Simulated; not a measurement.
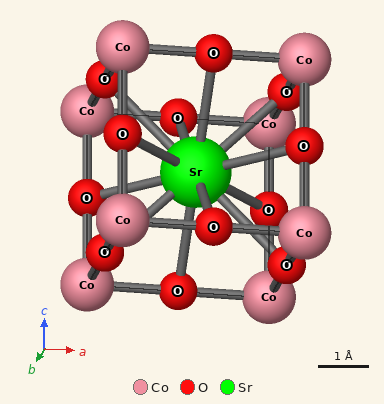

Structure drawing (ball-and-stick), viewed from a general direction. The parallelepiped is the conventional unit cell.

SrCoO3, space group Pm-3m (No. 221), a = 3.78 Å, b = 3.78 Å, c = 3.78 Å, α = 90.00°, β = 90.00°, γ = 90.00°.

Electronic-structure method: DFT, PAW plane waves, r2SCAN. Parameters: an energy cutoff of 500 eV, k-points about 0.33 Å⁻¹ apart, Fermi-Dirac smearing of 0.048 eV, collinear spins. The state is ferromagnetic, in a cell of 10 atoms.

Question: How large a gap does the method give, if there is one?

Answer: No gap: in this calculation bands cross the Fermi level.

Question: What is the pressure at this volume?

Answer: The computed pressure is 3.7 GPa (compressed: it would expand).

About the cell: it is a generated cell, made by putting these elements into a known structure type (the compound may or may not exist in this form), and it is unrelaxed. An electronic-structure calculation with the program was run on it.

The run behind this (10 atoms in its input) took 95 s of wall time on 2 threads (processor not recorded). The program was a development build.
